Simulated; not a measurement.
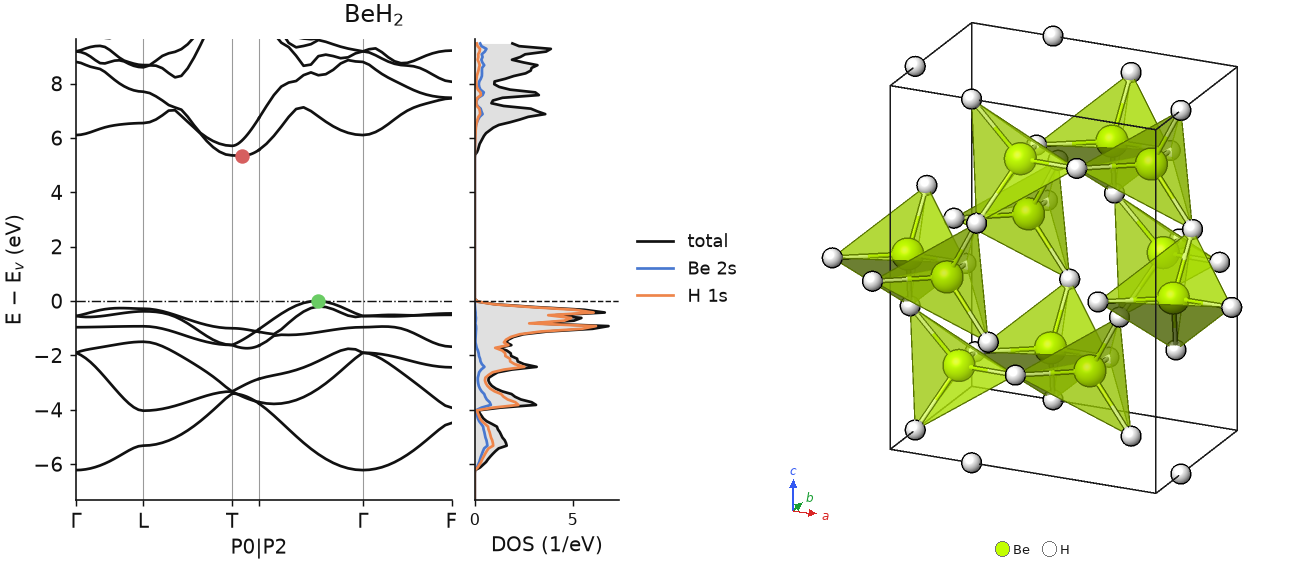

Write a caption that states what the plot shows.

Band structure and density of states of BeH₂, space group R32 (No. 155), 9 atoms in the cell, beside the structure. Level of theory: DFT r2SCAN, scalar-relativistic, plane waves, PAW, no spin polarisation, 6×6×6 k mesh, 500 eV cutoff, Gaussian smearing of 0.02 eV. Energies are counted from the top of the valence band. The partial curves are projected on Löwdin-orthogonalised atomic shells; they sum to less than the total at higher energies, where shells without a projector contribute.

The bands leave a gap. The gap along this path is 5.34 eV and indirect, from the valence-band top between P2 and Γ to the conduction-band bottom between T and P0; the smallest direct gap is 6.36 eV, between T and P0. The top valence band spans 1.1 eV and the lowest conduction band 2.1 eV. The direct gaps are 7.91 eV at F, 6.36 eV at T and 6.66 eV at Γ. By projected weight, the top eV of the valence band is H 1s almost alone.

The structure is an invented one, so it need not be a known or stable phase.

Run time: the r2SCAN single point behind this (9 atoms in its input) took 1.9 min of wall time on one thread of Arm Neoverse V2, with a peak memory of 0.51 GiB. Launch command: `dft run input.yaml --threads 1 --pin off --max-ram 2560MiB --backend cpu --events-out ev --progress --plain --runs-dir out`. The host was shared, so the time is rough. The program was a development build.
